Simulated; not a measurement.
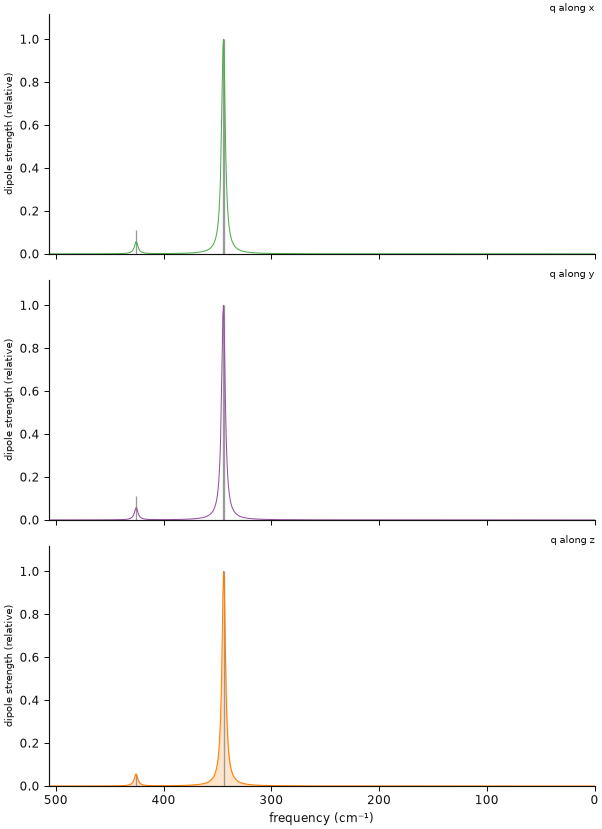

The plot gives the computed polar optical modes, transverse and longitudinal, for each direction of approach to the zone centre for WS₂, space group P6_3/mmc (No. 194) (cell built by us, not taken from a database). Lines are broadened by Lorentzians of 4 cm⁻¹ full width; each panel is scaled to its strongest line.

The given structure:
```yaml
crystal:
  lattice:
    - [3.18773, 0.00000, 0.00000]
    - [-1.59386, 2.76065, 0.00000]
    - [0.00000, 0.00000, 14.88016]
  atoms:
    - { symbol: W, position: [0.33333, 0.66667, 0.24999] }
    - { symbol: W, position: [0.66667, 0.33333, 0.75001] }
    - { symbol: S, position: [0.33333, 0.66667, 0.64442] }
    - { symbol: S, position: [0.66667, 0.33333, 0.14441] }
    - { symbol: S, position: [0.33333, 0.66667, 0.85559] }
    - { symbol: S, position: [0.66667, 0.33333, 0.35558] }
```

Method: optical phonons of an insulator on the approach to the zone centre along x, y and z with the field of polar modes, imaginary frequencies are negative; plane waves with PAW datasets. Level: PBE, no spin polarisation.

wave cutoff 420 eV; k mesh 12×12×2; occupations fixed; pressure 0 GPa.

Q: Where do the polar lines stronger than 2 % of the strongest lie for each direction?

A: Along x the polar lines lie at 344.2, 344.7, 425.4 cm⁻¹; along y the polar lines lie at 344.2, 344.7, 425.4 cm⁻¹; along z the polar lines lie at 344.2, 425.6 cm⁻¹.

Note: structure snapped to symmetry.

The computed values:

```tsv
at	frequency (cm⁻¹)	degeneracy	dipole strength ((D/Å)²/amu)
x	3.3	2	0
x	7.3	1	0
x	286.5	2	0
x	286.6	2	0
x	344.2	1	0.241
x	344.3	2	0
x	344.7	1	0.241
x	406.6	1	0
x	406.7	1	0
x	425.4	1	0.027
x	425.7	1	0
y	3.3	2	0
y	7.3	1	0
y	286.5	2	0
y	286.6	2	0
y	344.2	1	0.241
y	344.3	2	0
y	344.7	1	0.241
y	406.6	1	0
y	406.7	1	0
y	425.4	1	0.027
y	425.7	1	0
z	3.3	2	0
z	7.3	1	0
z	286.5	2	0
z	286.6	2	0
z	344.2	2	0.482
z	344.3	2	0
z	406.6	1	0
z	406.7	1	0
z	425.6	1	0.027
z	425.7	1	0
```

Run time: the PBE phonon run behind this took 11 min (wall time) on one thread of Intel Xeon at 2.5 GHz (Skylake/Cascade Lake), with a peak memory of 1.7 GiB. The command was `dft run input.yaml --threads 1 --pin off --max-ram 2560MiB --backend cpu --events-out ev --progress --plain --runs-dir out`. The host was shared, so the time is rough. The program was a development build.
